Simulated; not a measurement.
System: zincblende MgS, space group F-43m (No. 216), 2 atoms in the primitive cell, relaxed with r2SCAN; cubic a = 5.662 Å. Starting point: PBE, built-in PAW set, no spin polarisation, no spin-orbit coupling, 4×4×4 k mesh, 420 eV cutoff, fixed occupations. Many-body step: G0W0 with empty bands 135, screening cutoff 120 eV and frequency treatment contour deformation.

In PBE the smallest gap over these k points is 3.46 eV, with direct gaps of 3.46 eV at Γ, 4.91 eV at X and 5.44 eV at L.

What does G0W0 give?

Answer. Over the k points that were corrected, the smallest gap goes from 3.46 eV in PBE (direct at Γ) to 4.99 eV in G0W0 (direct at Γ), a change of +1.53 eV (+44 %). Counted from the valence top, the lowest empty level moves by +1.53 eV at Γ, +1.44 eV at X and +1.69 eV at L; over the 6 points that were corrected the shifts run from +1.44 to +1.71 eV: a spread of 0.27 eV on a mean of 1.59 eV, so one scissor shift describes this level only roughly. The top filled level also moves against the valence top, by −0.11 eV at X. The quasiparticle weight (renormalisation factor) lies between 0.76 and 0.82 for the top filled and first empty levels.

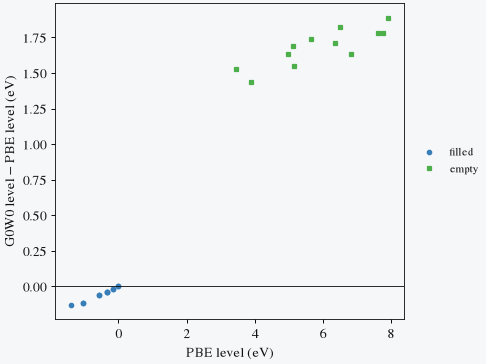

Change of each level from PBE to G0W0 against its PBE energy, both sets counted from their own valence top.

```
k point  PBE direct gap (eV)  G0W0 direct gap (eV)
      Γ                 3.46                  4.99
      X                 4.91                  6.46
      L                 5.44                  7.16
```

The k mesh is coarse (spacing up to 0.48 Å⁻¹), so the values aren't converged. The usual form of MgS is rocksalt. Bands, cutoffs and mesh are finite, so these values aren't at the basis limit.

Run time: the run behind this (2 atoms in its input) took 8.8 s on 2 threads (processor not recorded). The program was a development build.
